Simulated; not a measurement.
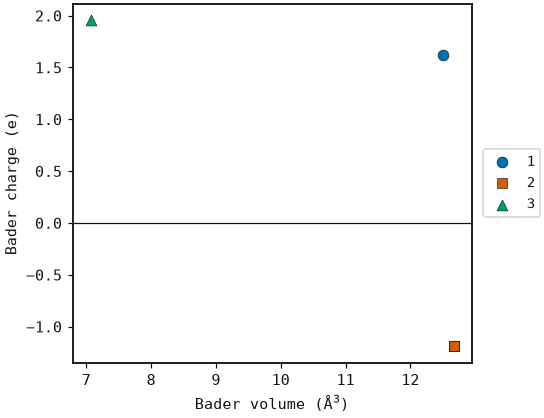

Bader charges of the atoms (positive: electrons lost), against the volumes of their basins.

Structure: CaCrO$_{3}$, space group Pm-3m, 5 atoms in the cell, a structure borrowed from another compound.

Computed with an electronic-structure code: DFT with PBE, PAW plane waves, spin-polarised, 6×6×6 k mesh, 420 eV cutoff.

> Which number is which element?

1 is Ca; 2 is O; 3 is Cr. The Bader charges are Cr +1.96 e, Ca +1.62 e and O −1.19 e.

The structure was built from a prototype or by substitution, so it need not be a known phase. The cell is at −10 GPa in this functional.

The run behind this (5 atoms in its input) took 28 s on one thread (processor not recorded). The program was a development build.
